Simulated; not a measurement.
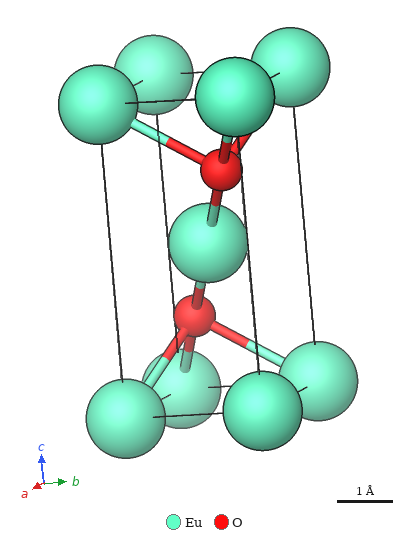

Ball-and-stick representation of a periodic structure, projected slightly off an axis. The wireframe shows the cell (the run's own, in a reduced setting).

The calculation: unnamed code, DFT, PAW plane waves, PBE+U, with a kinetic-energy cutoff of 420 eV, k-points about 0.34 Å⁻¹ apart, Gaussian smearing of 0.084 eV, U_eff = 5.73 eV on Eu f, collinear spins. The state is ferromagnetic.

Question: What are the atomic charges by Bader's partition?

Answer: Eu +1.42 e; O -1.42 e.

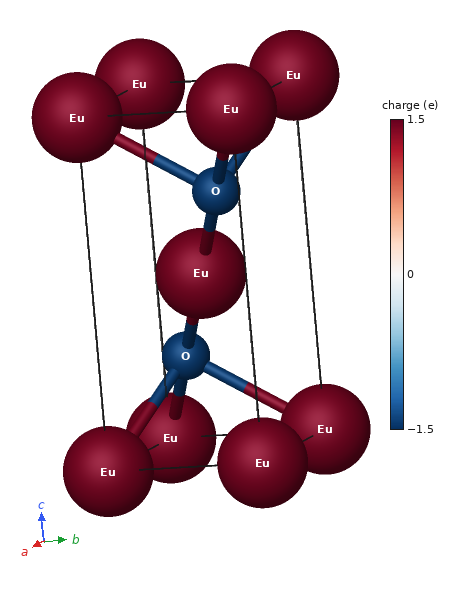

The atoms coloured by those charges.

The model was built from a generated cell, made by putting these elements into a known structure type (the compound may or may not exist in this form). The geometry was optimised with DFT, PAW plane waves, PBE+U.

Timing: the run behind this (4 atoms in its input) needed 52 s on 2 threads of Arm Neoverse V1, with a peak memory of 0.57 GiB. The host was shared with other jobs. The program was a development build.
